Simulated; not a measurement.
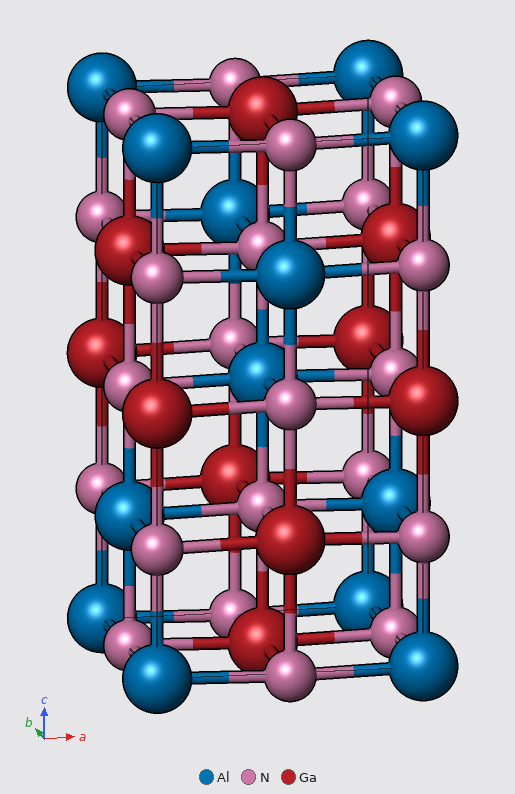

A ball-and-stick rendering, viewed slightly off an axis. The conventional unit cell is outlined; an atom on or near a face, edge or corner is repeated at each equivalent position.

AlGaN2, space group I4_1/amd (No. 141), a = 4.129 Å, b = 4.129 Å, c = 8.281 Å, α = 90.00°, β = 90.00°, γ = 90.00°. Starting structure: a structure type filled with these elements by a generator (whether the compound takes this form wasn't checked). Earlier steps of the study, as a rule a relaxation of our own, may have changed the cell and positions, so they can lie some per cent off the listed ones. It went into a calculation with the program.

This one geometry was computed with an electronic-structure code (DFT, plane waves, PAW) at five levels of theory: PBE0, PBE, r2SCAN, HSE06 and PBE with spin-orbit coupling. It was relaxed beforehand with r2SCAN.

**Which level gives the highest pressure at this volume, and what does that say about its equilibrium volume?**

Highest: PBE (7.4 GPa) and PBE with spin-orbit coupling (7.4 GPa), which points to the largest equilibrium volume. Lowest, with the smallest volume: PBE0 (-1.6 GPa) and HSE06 (-1.5 GPa). Levels within 0.5 GPa of each other can't be told apart.

**How does the band gap change with the level of theory?**

PBE with spin-orbit coupling: a gap of 2.13 eV, indirect; PBE: a gap of 2.14 eV, indirect; r2SCAN: a gap of 2.73 eV, indirect; HSE06: a gap of 3.47 eV, indirect; PBE0: a gap of 4.18 eV, indirect.

**Collect the results in a table.**

| level | cutoff (eV) | k-mesh of the run's cell | gap (eV) | pressure (GPa) |
| --- | --- | --- | --- | --- |
| PBE0 | 420 | 6×6×6 | 4.18 | -1.6 |
| PBE | 420 | 8×8×8 | 2.14 | 7.4 |
| r2SCAN | 500 | 8×8×8 | 2.73 | 0.0 |
| HSE06 | 420 | 6×6×6 | 3.47 | -1.5 |
| PBE with spin-orbit coupling | 420 | 8×8×8 | 2.13 | 7.4 |

Gaps are taken on the k-mesh, the band path or extra points of each run.

Time and hardware: 5 timed runs behind this (inputs of 8 atoms) took 5 to 79 s of wall time each (median 8.3 s), on 2 threads of AMD EPYC 7R13 (Zen 3), plus one NVIDIA H100 GPU for 3 of the runs. Among them: PBE band structure, 5 s on 2 threads; r2SCAN single point, 8.3 s on 2 threads; HSE06 single point, 70 s on one NVIDIA H100 GPU, with 2 threads; PBE0 single point, 79 s on one NVIDIA H100 GPU, with 2 threads. Each time covers all that its run computed. The hosts were shared with other jobs. The program was a development build.
